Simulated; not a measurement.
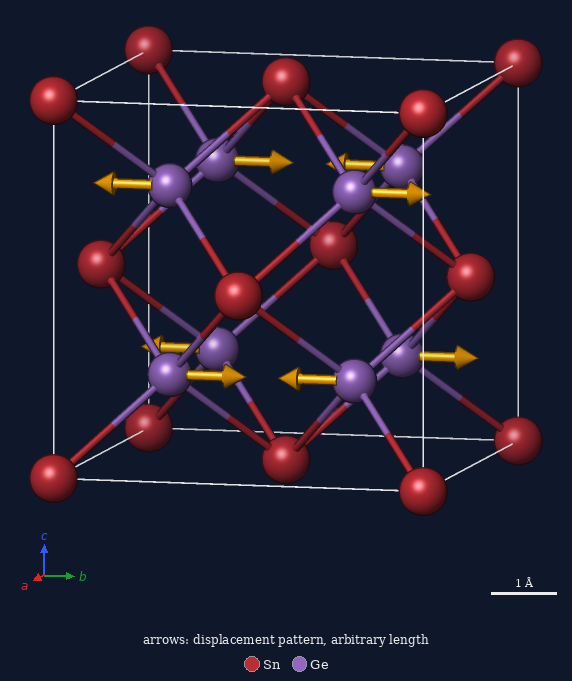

One vibrational mode of a crystal of SnGe₂ (a generated structure) relaxed at 40 GPa at the zone centre. Displacements are drawn as orange arrows; their common scale and sign are arbitrary. The picture is a ball-and-stick view of the conventional cell (4 times the calculation's cell), seen slightly off an axis. Lengths and directions refer to the drawn axes.

All numbers below come from DFT LDA, scalar-relativistic, plane waves, PAW. Set-up: plane-wave cutoff 420 eV; k-point mesh 12 × 12 × 12; occupations fermi dirac; smearing width 0.15 eV; target pressure 40 GPa; no spin polarisation.

The frequencies depend somewhat on the k-mesh and the smearing.

Describe the mode and give its frequency.

This is the T₂g mode (triply degenerate; one member of the set is drawn) at 199 cm⁻¹, the lowest optical level, Raman-active by symmetry. The Sn atoms stay at rest; atoms of one kind move against one another, with no net shift of their sublattice.

The LDA phonon run behind this took 58 s of wall time on one thread (processor not recorded). The program was a development build.
